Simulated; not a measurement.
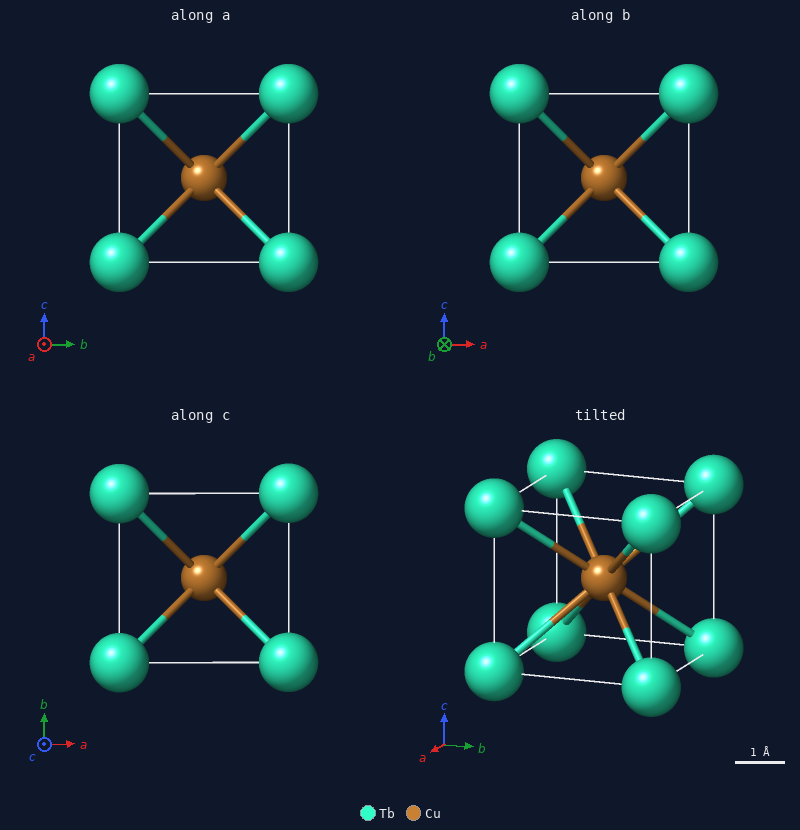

An orthographic ball-and-stick view of the structure, along the a axis, along the b axis, along the c axis and slightly off an axis. Atoms at the boundary of the unit cell (the box) are drawn once for each face, edge or corner they touch.

Lattice parameters: a = 3.494 Å, b = 3.494 Å, c = 3.486 Å, α = 90.00°, β = 90.00°, γ = 89.88°. Put a along x and b in the xy plane.

### Record the structure as a POSCAR file.

```
Tb Cu
1.0
     3.494    0.000    0.000
     0.008    3.494    0.000
     0.000    0.000    3.486
Tb Cu
1 1
Direct
  0.0000 0.0000 0.0000
  0.5000 0.5000 0.5000
```

Starting structure: a structure type known for this compound. Earlier steps of the study may have refined or changed the cell and positions. A calculation with the program used it as input.

Time and hardware: the PBE+U single point behind this (2 atoms in its input) took 91 s of wall time on 2 threads of AMD EPYC 7B13 (Zen 3), with a peak memory of 1 GiB. The host was shared, and the program was a development build.
